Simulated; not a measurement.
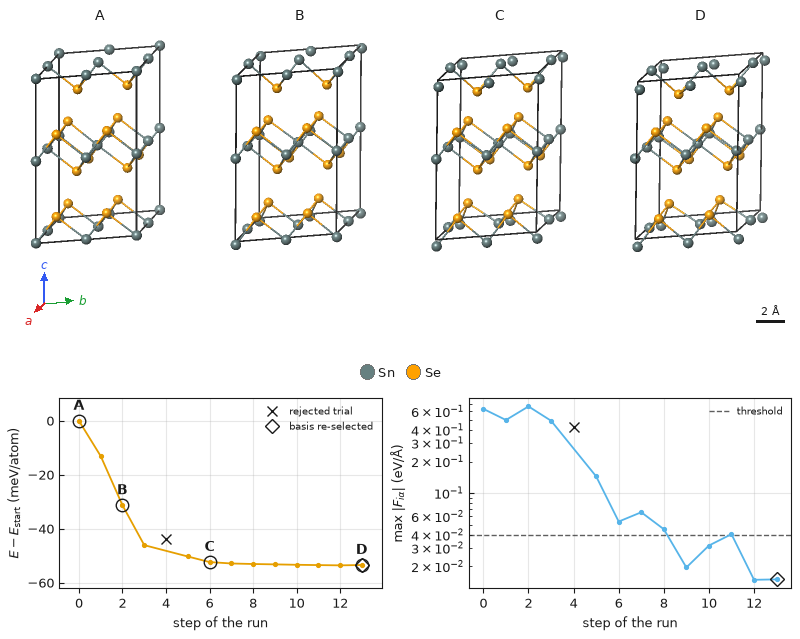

Frames of a relaxation of a crystal of Sn₄Se₇ (a generated structure, set up in P1) (coarse preliminary run), marked on the history of the run. The picture is a ball-and-stick view of the cell of the calculation, reduced to other axes, seen slightly off an axis. Lengths and directions refer to the drawn axes.

Case: 2 of 16 Se atoms taken out at random.

Computed with DFT PBEsol, scalar-relativistic, plane waves, PAW. (plane-wave cutoff 420 eV; k-point mesh 2 × 2 × 1; occupations gaussian; smearing width 0.1 eV; mesh shifted by (0.5, 0.5, 0); no spin polarisation; cell and atoms relaxed; force threshold 0.04 eV/Å; at most 50 steps)

Q: What happens along the run?

A: The largest moves relative to the cell, 0.72 Å, are those of Sn atoms. Largest moves by element: Sn 0.72 Å, Se 0.63 Å. The drawn cell changes as follows: a 7.638 → 7.616 Å (−0.3 %), b 7.638 → 7.688 Å (+0.7 %), c 12.294 → 11.918 Å (−3.1 %), β 90.0° → 85.4°, γ 120.0° → 120.3°; the volume changes by −3.4 %. Some distances before and after: Se–Se 3.728 → 3.232 Å, Se–Se 3.706 → 3.234 Å, Se–Sn 2.704 → 3.174 Å, Se–Sn 2.728 → 3.172 Å. Among the angles between lasting bonds that change: Se–Sn–Se 179.7° → 158.0°, Se–Sn–Se 178.6° → 157.2°, Se–Sn–Se 179.3° → 157.9°. The space group (tolerance 0.01 Å) goes from P1 (No. 1) to Pm (No. 6). Over 11 accepted moves (13 points after the start) the energy falls by 53.4 meV per atom. The largest force component goes from 0.64 to 0.015 eV/Å. Pressure: 0.18 GPa at the start and 0.02 GPa at the end. The line search rejected the trial step at point 4 of the run, counted from 0. The SCF was repeated once at an unchanged geometry on a basis and grid sized afresh for the cell, which shifted the energy by 0.1 meV per atom at most. The run took 4.1 min on 4 threads of Arm Neoverse V2, on a shared host, peak memory 1.5 GiB. Energy changes below include the shifts from bases selected anew. From step 0 to 2: a Se atom moves most (0.35 Å), energy −31.3 meV per atom. From step 2 to 6: a Sn atom moves most (0.34 Å), volume −2.8 %, energy −21.0 meV per atom. From step 6 to 13: a Sn atom moves most (0.34 Å), volume −0.7 %, energy −1.1 meV per atom.

Limits of the set-up: without a dispersion correction the spacing of layers or molecules that only dispersion holds together is unreliable.
